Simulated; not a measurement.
The input:

```
crystal:
  lattice:
    - [4.6230061373, 0.0, 0.0]
    - [0.0, 4.6230061373, 0.0]
    - [0.0, 0.0, 4.6230061373]
  atoms:
    - { symbol: Ga, position: [0.5, 0.0, 0.0] }
    - { symbol: "N", position: [0.7644972765, 0.2355027235, 0.2355027235] }
    - { symbol: Ga, position: [0.0, 0.5, 0.0] }
    - { symbol: "N", position: [0.2355027235, 0.7644972765, 0.2355027235] }
    - { symbol: Ga, position: [0.0, 0.0, 0.5] }
    - { symbol: "N", position: [0.2355027235, 0.2355027235, 0.7644972765] }
    - { symbol: In, position: [0.5, 0.5, 0.5] }
    - { symbol: "N", position: [0.7644972765, 0.7644972765, 0.7644972765] }
kpoints:
  mp_grid: { grid: [6, 6, 6] }
  band_path:
    path: [[0.0, 0.0, 0.0], [0.0, 0.5, 0.0], [0.5, 0.5, 0.0], [0.5, 0.5, 0.5]]
    npoints: 1
hamiltonian:
  xc: pbe
scf:
  occupations: { method: fermi_dirac, width: 0.02 }
  n_extra_bands: 12
magnetization:
  noncollinear: true
  spin_orbit: true
output:
  forces: true
  stress: true
  eigenvalues: true
```

Run as:
```bash
dft run input.yaml --threads 4 --pin off --max-ram 6451MiB --backend cpu --events-out ev --progress --plain --runs-dir out
```

What does the calculation give for the electronic structure?

There is a gap; over the k points computed it is 1.00 eV (direct among those points). The upper group of valence states starts about 6.8 eV under the valence-band top, with a gap beneath it; it holds about 24 electrons a cell.

The cell is at 5 GPa in this functional.

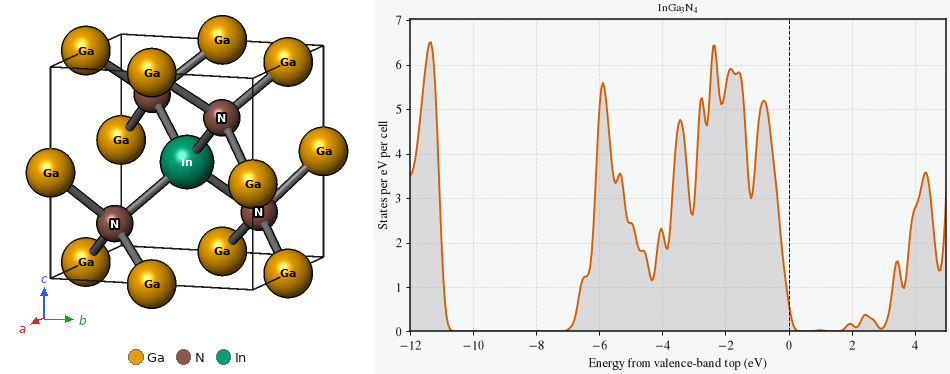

Density of states, beside the structure. Energies are counted from the top of the valence band. The curve is built from the levels of the k mesh with Gaussians 0.3 eV wide, which also blur the band edges.

The run behind this (8 atoms in its input) took 9.6 s of wall time on 4 threads of Intel Xeon 6975P-C (Granite Rapids), with a peak memory of 1.2 GiB. The host was shared, so the time is rough. The program was a development build.
